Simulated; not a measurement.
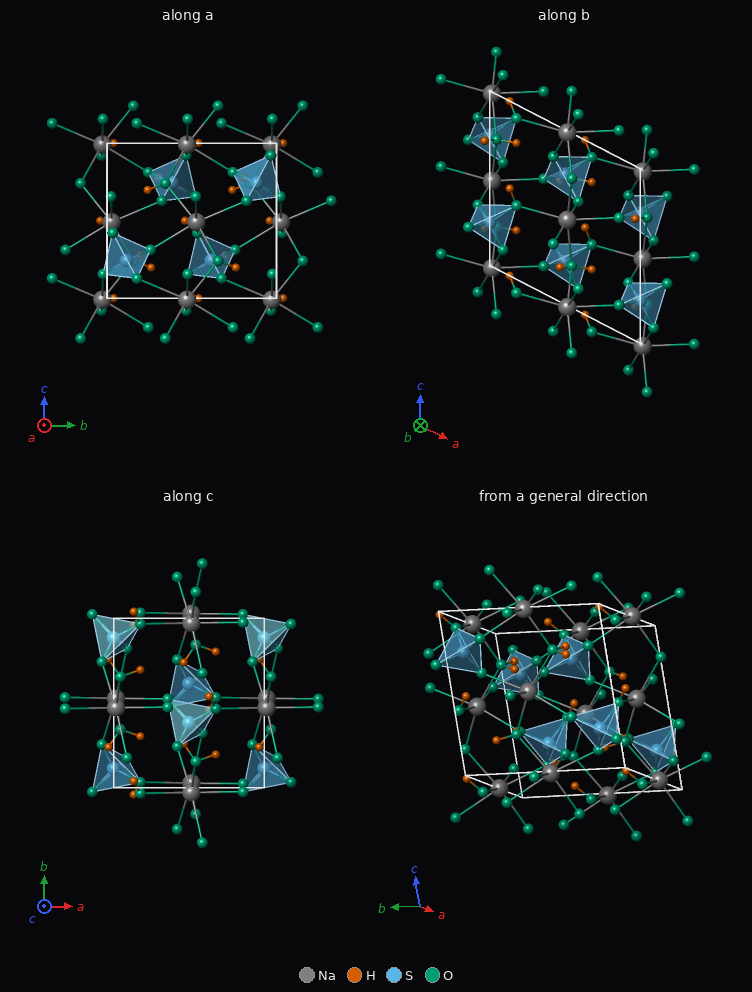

View along the a axis, along the b axis, along the c axis and from a general direction, drawn as a polyhedral model. The conventional unit cell is outlined; an atom on or near a face, edge or corner is repeated at each equivalent position. A few atoms beyond the faces are included.

Cell dimensions are a = 7.80 Å, b = 7.79 Å, c = 8.03 Å, α = 90.00°, β = 117.36°, γ = 90.00°.

Bonding distances used: H–O up to 1.27 Å, Na–O up to 3.02 Å, O–S up to 1.98 Å (cut-off distances).

The composition is NaH3SO5.

Question: Which of the Bravais lattices applies?

Answer: Base-centred monoclinic.

Question: Which atoms are bonded to Na?

Answer: Six O in a distorted octahedral arrangement at about 2.3 to 2.5 Å.

Question: Which atoms are bonded to S?

Answer: Each S has four O in a distorted tetrahedral arrangement at about 1.5 to 1.6 Å.

Question: Does the bonding give isolated units, chains, sheets or a framework?

Answer: With all bonds counted the structure is a three-dimensional framework. Leaving out the bonds to Na, what remains is separate H2O and HSO4 groups.

Question: What are the polyhedra, and do they share corners, edges or faces?

Answer: The polyhedra are SO4 tetrahedra; they share no atoms with one another.

The model was built from a structure as deposited in the Crystallography Open Database. Earlier steps of the study may have refined or changed the cell and positions. It was the input of a calculation with the program.

Timing: the run behind this (20 atoms in its input) took 85 s on one thread (processor not recorded). The command was `dft run input.yaml --threads 1 --pin off --max-ram 2560MiB --backend cpu --events-out ev --progress --plain --runs-dir out`. The program was a development build.
